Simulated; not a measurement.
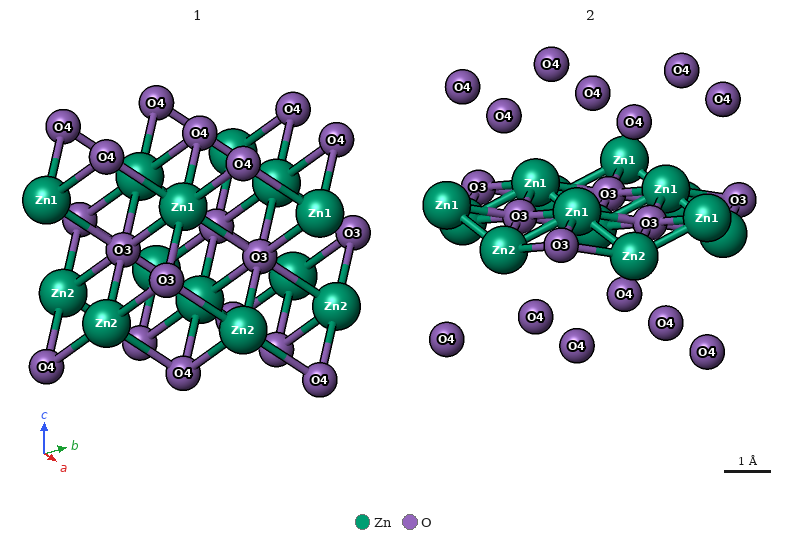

Two geometries of solid ZnO (a generated structure, set up in R-3m) (coarse preliminary run), drawn at one scale. One is the start of a relaxation, the other its converged end. The picture is a ball-and-stick view of the atoms within 4.2 Å of the atom that moves most (axes of the conventional cell (3 times the calculation's cell)), seen slightly off an axis. Lengths and directions refer to the drawn axes.

All numbers below come from DFT PBE, scalar-relativistic, plane waves, PAW. (plane-wave cutoff 420 eV; k-point mesh 6 × 6 × 6; occupations gaussian; smearing width 0.1 eV; collinear spin; cell and atoms relaxed; force threshold 0.04 eV/Å; at most 70 steps)

Q: Which one is relaxed?

A: Structure 1 is the relaxed one. Over 8 accepted moves (10 points after the start) the energy falls by 19.160 eV per cell of the calculation. The largest force component goes from 19 to 0.00017 eV/Å. Pressure: 168.21 GPa at the start and 0.05 GPa at the end. At 2 points the geometry stayed and the basis and grid were re-selected for the new cell (energy shift of 17.3 meV per cell of the calculation at most each time). The largest moves relative to the cell, 0.90 Å, are those of Zn1 and Zn2. Zn2 goes along −c. O stays in place. The drawn cell changes as follows: a = b 2.917 → 3.061 Å (+5.0 %), c 15.901 → 14.999 Å (−5.7 %); the volume changes by +3.9 %. Near-neighbour distances that change, for instance: Zn1–Zn2 1.840 → 3.061 Å, Zn1–O4 2.834 → 2.165 Å, Zn1–O3 1.724 → 2.165 Å. New bonds form, among them: Zn1–O4 (2.83 → 2.16 Å), Zn2–O4 (2.83 → 2.16 Å). Among the angles between lasting bonds that change: Zn1–O3–Zn2 64.5° → 90.0°, Zn1–O3–Zn1 115.5° → 90.0°, O3–Zn1–O3 115.5° → 90.0°. The space group (tolerance 0.01 Å) goes from R-3m (No. 166) to Fm-3m (No. 225). The program noted that the starting moments weren't kept.

The PBE cell relaxation behind this (4 atoms in its input) took 1.8 min of wall time on one thread of Intel Xeon at 2.5 GHz (Skylake/Cascade Lake), with a peak memory of 0.38 GiB. The command was `dft run input.yaml --threads 1 --pin off --max-ram 2560MiB --backend cpu --events-out ev --progress --plain --runs-dir out`. The host was shared, so the time is rough. The program was a development build.
